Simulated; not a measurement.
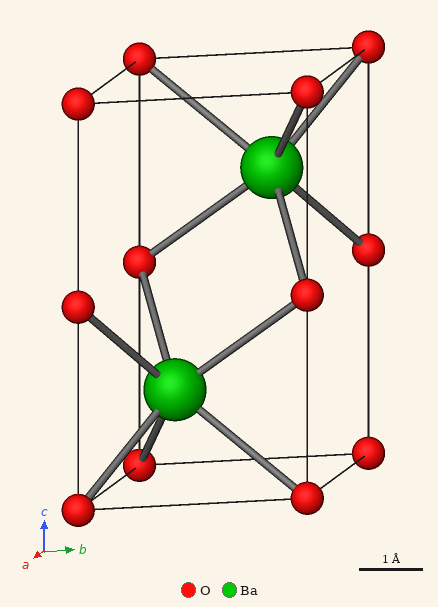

An orthographic ball-and-stick view of the structure, slightly off an axis. The frame is the conventional unit cell; atoms at its boundary are shown with their periodic copies. Cell: a = 3.79 Å, b = 3.79 Å, c = 6.62 Å, α = 90.00°, β = 90.00°, γ = 120.00°.

The cell started as a generated cell, made by putting these elements into a known structure type (the compound may or may not exist in this form). The geometry was optimised with DFT, PAW plane waves, r2SCAN.

Q: Explain the picture.

A: The formula is BaO. The lattice is primitive hexagonal and the space group P6_3/mmc (No. 194). The prototype is anti-NiAs type. There are 4 atoms in the cell: 2 Ba, 2 O. O is surrounded by six Ba in an octahedral arrangement at about 2.7 Å. Ba bonds to six O in a distorted trigonal prismatic arrangement at about 2.7 Å. The bonds build a three-dimensional framework.

Calculation details: DFT, PAW plane waves, r2SCAN; wavefunction cutoff 500 eV, k-points about 0.25 Å⁻¹ apart, cold smearing of 0.037 eV, no spin polarisation.

Q: What is the band gap, if any?

A: A semiconductor at this level, with a gap of 2.90 eV on the k-mesh.

Q: What net charge does each kind of atom have (Bader)?

A: Ba +1.46 e; O -1.46 e.

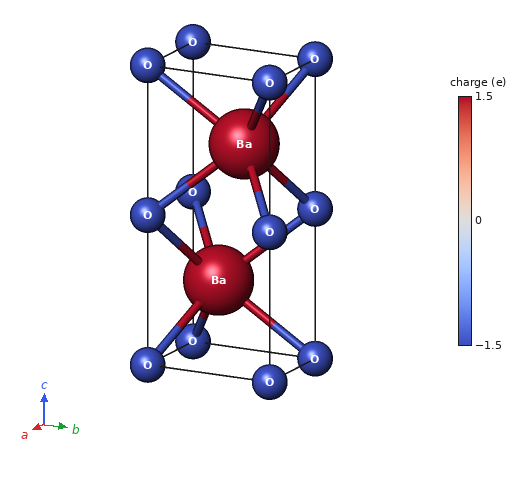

The atoms coloured by those charges. The run's cell of 4 atoms is drawn, so axes and origin can differ from the first picture.

Q: Can this geometry be taken as optimised?

A: Yes. All forces vanish to within 0.01 eV/Å. The pressure is 0.0 GPa, close to zero.

Run time: the run behind this (4 atoms in its input) needed 2 min (wall time) on 2 threads (processor not recorded). Command: `dft run input.yaml --threads 2 --pin off --max-ram 3584MiB --backend cpu --events-out ev --progress --plain --runs-dir out`. The program was a development build.
